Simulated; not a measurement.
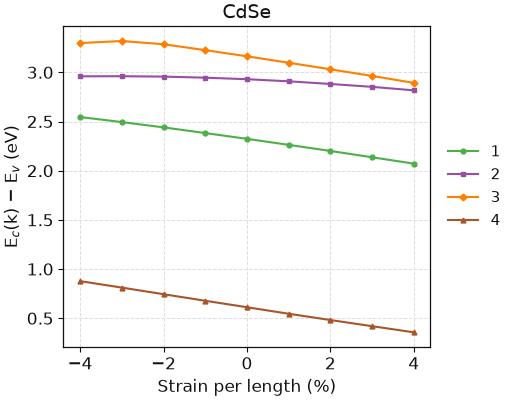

Lowest conduction level at each named k point, counted from the valence-band top at Γ. The names follow the standardised cell of this lattice; in reduced coordinates of the cell that was run, A is (0, 0, 0.5), L is (0.5, 0, 0.5) and M is (0.5, 0, 0). The curves are numbered.

System: wurtzite CdSe, space group P6_3mc (No. 186), 4 atoms in the cell, relaxed with r2SCAN; unstrained, a = 4.341 Å, c = 7.077 Å (hexagonal axes). All lengths are scaled by the strain listed, and the atoms are relaxed again with r2SCAN. Points keep the names and reduced coordinates of the unstrained primitive cell. PBE, built-in PAW set, no spin polarisation, no spin-orbit coupling, 12×12×4 k mesh, 420 eV cutoff.

> Which curve belongs to which k point: A, L, M and Γ?

1 is A; 2 is L; 3 is M; 4 is Γ. Γ falls by 0.52 eV, A falls by 0.48 eV, L falls by 0.14 eV and M goes from 3.30 through a maximum of 3.32 eV near −3 % to 2.89 eV.

> Which of these conduction levels is lowest, and does that change?

The lowest is the one at Γ, over the whole range, so among these points the gap stays direct.

Spin-orbit coupling is left out, which matters for Se. LDA, GGA and most meta-GGA functionals understate gaps.

Run times: 9 timed runs behind this (PBE single point; inputs of 4 atoms) needed 7.7 to 14 s of wall time each (median 9.8 s), on 2 to 4 threads of various AMD EPYC and Intel Xeon processors. The hosts were shared, so the times are rough. The program was a development build.
